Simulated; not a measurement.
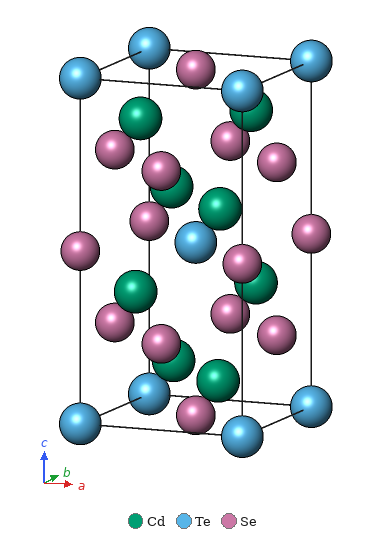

A spheres-only rendering, viewed slightly off an axis. The outline marks the conventional unit cell. Cell: a = 6.30 Å, b = 6.30 Å, c = 12.59 Å, α = 90.00°, β = 90.00°, γ = 90.00°.

The structure comes from a structure type filled with these elements by a generator (whether the compound takes this form wasn't checked). Earlier steps of the study, as a rule a relaxation of our own, may have changed the cell and positions, so they can lie some per cent off the listed ones. A calculation with the program used it as input.

> Characterise what is shown.

This is Cd4TeSe3. The lattice is body-centred tetragonal and the space group I-42m (No. 121). Atoms per cell: 16 (8 Cd, 2 Te, 6 Se). The neighbours of Cd are three Se and one Te in a tetrahedral arrangement (about 2.7 Å to Se, 2.8 Å to Te). Te is coordinated by four Cd in a tetrahedral arrangement at about 2.8 Å. Se bonds to four Cd in a tetrahedral arrangement at about 2.7 Å.

The numbers come from an electronic-structure code, DFT PBEsol, scalar-relativistic, plane waves, PAW, using a cutoff energy of 420 eV, k-points about 0.18 Å⁻¹ apart, Gaussian smearing of 0.02 eV, no spin polarisation.

> Metal or not?

A semiconductor at this level, with a gap of 0.35 eV, direct.

> State the Bader charges by element.

Cd +0.64 e; Te -0.49 e; Se -0.69 e.

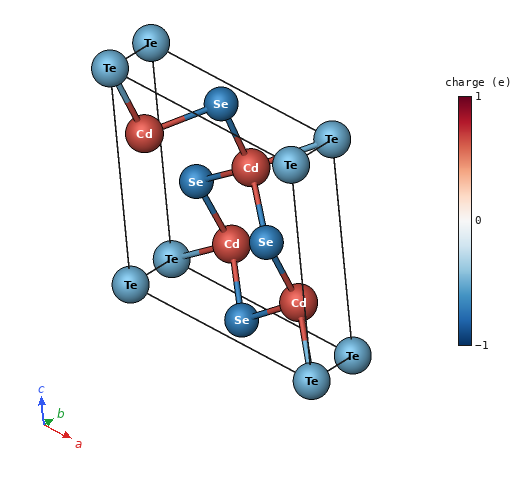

The atoms coloured by those charges. The run's cell of 8 atoms is drawn in a reduced setting, so axes and origin can differ from the first picture.

> Does the calculation find this structure at rest?

No. The largest force is 0.01 eV/Å. The pressure is -2.4 GPa, so the cell would contract.

Time and hardware: the PBEsol single point behind this (8 atoms in its input) needed 3.8 min of wall time on 4 threads of Arm Neoverse V2, with a peak memory of 2.5 GiB. Command: `dft run input.yaml --threads 4 --pin off --max-ram 8192MiB --backend cpu --events-out ev --progress --plain --runs-dir out`. The host was shared, and the program was a development build.
